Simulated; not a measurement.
System: Se, space group Fd-3m (No. 227) (one of a set of cubic test structures, which need not be the stable phase).

Input of one of the runs behind the figure:
```
crystal:
  lattice:
    - [0.0, 3.166463621212, 3.166463621212]
    - [3.166463621212, 0.0, 3.166463621212]
    - [3.166463621212, 3.166463621212, 0.0]
  atoms:
    - { symbol: Se, position: [0, 0, 0] }
    - { symbol: Se, position: [0.25, 0.25, 0.25] }
kpoints:
  mp_grid: { grid: [30, 30, 30] }
hamiltonian:
  xc: pbe
  pseudopotentials: { kind: paw }
scf:
  occupations: { method: fermi_dirac, width: 0.061225619053 }
output:
  forces: true
  stress: true
```

Command:
```bash
dft run input.yaml --threads 1
```

Calculation (development build): equation of state of a cubic crystal from periodic Kohn-Sham density functional theory without spin, third-order Birch-Murnaghan fit to the free energies; pressure corrected for the finite basis. Level: PBE.

```tsv
setting	value
structure type	diamond
atoms in cell	2
space group number	227
lattice centring	face-centred primitive
k mesh	30×30×30
occupation method	Fermi–Dirac
occupation width	0.06123 eV
wave cutoff	420 eV
datasets	soft-1 PAW
density tolerance	1e-07 eV
bands	20
density cutoff ratio	4
search for lower states	default
```

Predict the energy above the lowest point and pressure against volume. The volume takes the values 29.84, 30.48, 31.11, 31.75, 32.38, 33.02, 33.65 Å³/atom.

A third-order Birch–Murnaghan fit gives V0 = 31.74 Å³/atom, B0 = 38.7 GPa and B′ = 4.1. The energy above the lowest point is 15.3 meV/atom at volume 29.84 Å³/atom and 12.6 meV/atom at 33.65 Å³/atom; the lowest computed point is at volume 31.75 Å³/atom (0.0 meV/atom), in a single well. The pressure falls from 2.712 GPa at volume 29.84 Å³/atom to −2.005 GPa at 33.65 Å³/atom, and changes sign near 31.74 Å³/atom.

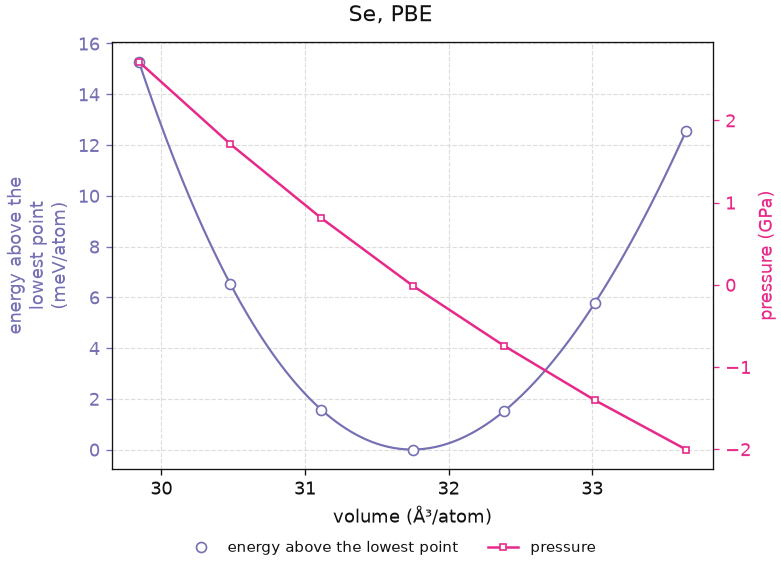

Limits of the calculation: cubic model structure, not the ambient form.
